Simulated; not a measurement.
System: fluorite-type TiO₂, space group Fm-3m (No. 225), 3 atoms in the primitive cell, relaxed with r2SCAN; cubic a = 4.794 Å. Starting point: PBE, built-in PAW set, no spin polarisation, no spin-orbit coupling, 6×6×6 k mesh, 420 eV cutoff, fixed occupations. Many-body step: G0W0 with empty bands 82, screening cutoff 120 eV and frequency treatment contour deformation.

In PBE the smallest gap over these k points is 1.14 eV, with direct gaps of 1.85 eV at X, 2.02 eV at Γ and 4.04 eV at L.

**What does G0W0 give?**

Over the k points that were corrected, the smallest gap goes from 1.14 eV in PBE (X to Γ) to 2.23 eV in G0W0 (X to Γ), a change of +1.09 eV (+95 %). Counted from the valence top, the lowest empty level moves by +1.00 eV at X, +1.09 eV at Γ and +1.13 eV at L; over the 16 points that were corrected the shifts run from +1.00 to +1.13 eV: a spread of 0.13 eV on a mean of 1.10 eV, so one scissor shift describes this level well. At X two empty levels change order: the one that is lowest in PBE moves by +1.14 eV. The top filled level also moves against the valence top, by −0.19 eV at L. The quasiparticle weight (renormalisation factor) lies between 0.68 and 0.73 for the top filled and first empty levels.

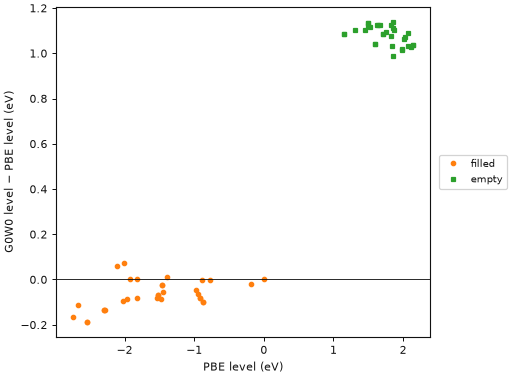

Change of each level from PBE to G0W0 against its PBE energy, both sets counted from their own valence top.

```csv
k point,PBE direct gap (eV),G0W0 direct gap (eV)
X,1.85,2.85
Γ,2.02,3.20
L,4.04,5.35
```

The k mesh is thin for GW. The usual form of TiO2 is rutile or anatase. Bands, cutoffs and mesh are finite, so these values aren't at the basis limit.

Time and hardware: the run behind this (3 atoms in its input) needed 8.3 s of wall time on one NVIDIA H100 GPU, with 2 threads of AMD EPYC 7R13 (Zen 3). The host was shared with other jobs. The program was a development build.
